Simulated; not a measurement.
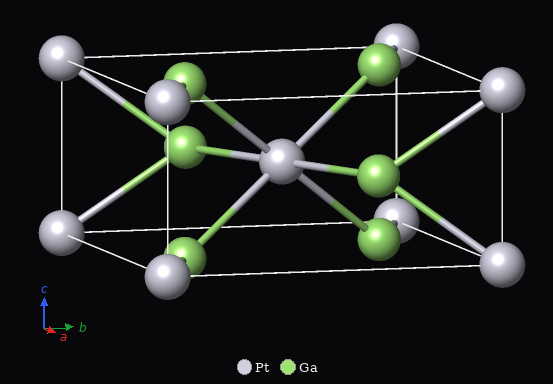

View slightly off an axis, drawn as a ball-and-stick model. The simulation cell is drawn as a box.

```yaml
crystal:
  lattice:
    - [6.14581, 0.00000, 0.00000]
    - [0.00000, 5.73126, 0.00000]
    - [0.00000, 0.00000, 2.88993]
  atoms:
    - { symbol: Pt, position: [0.00000, 0.00000, 0.00000] }
    - { symbol: Pt, position: [0.50000, 0.50000, 0.50000] }
    - { symbol: Ga, position: [0.62500, 0.17000, 0.00000] }
    - { symbol: Ga, position: [0.37500, 0.83000, 0.00000] }
    - { symbol: Ga, position: [0.12500, 0.33000, 0.50000] }
    - { symbol: Ga, position: [0.87500, 0.67000, 0.50000] }
```

Method used: DFT, PAW plane waves, PBE. It ran with a 420 eV plane-wave basis, k-point mesh 6×6×12, Gaussian smearing of 0.13 eV, no spin polarisation. The pressure of the cell is 12 GPa.

Q: What are the atomic charges by Bader's partition?

A: Ga +0.49 e; Pt -0.97 e.

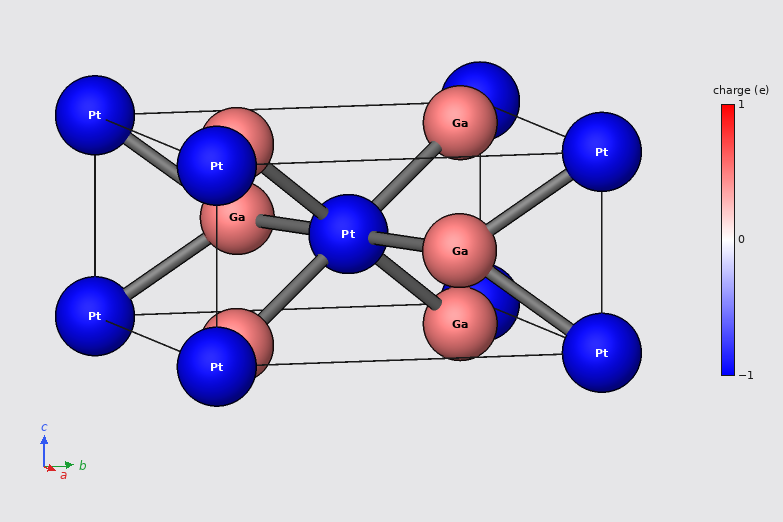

The atoms coloured by those charges.

Provenance: a generated cell, made by putting these elements into a known structure type (the compound may or may not exist in this form); not relaxed. The program was used for an electronic-structure calculation on it.

At this level of theory the run's own cell isn't at rest (compressed, at 12 GPa), so its distances can differ from those at equilibrium, the more so the softer the solid.

Time and hardware: the run behind this (6 atoms in its input) took 99 s of wall time on one thread (processor not recorded). The program was a development build.
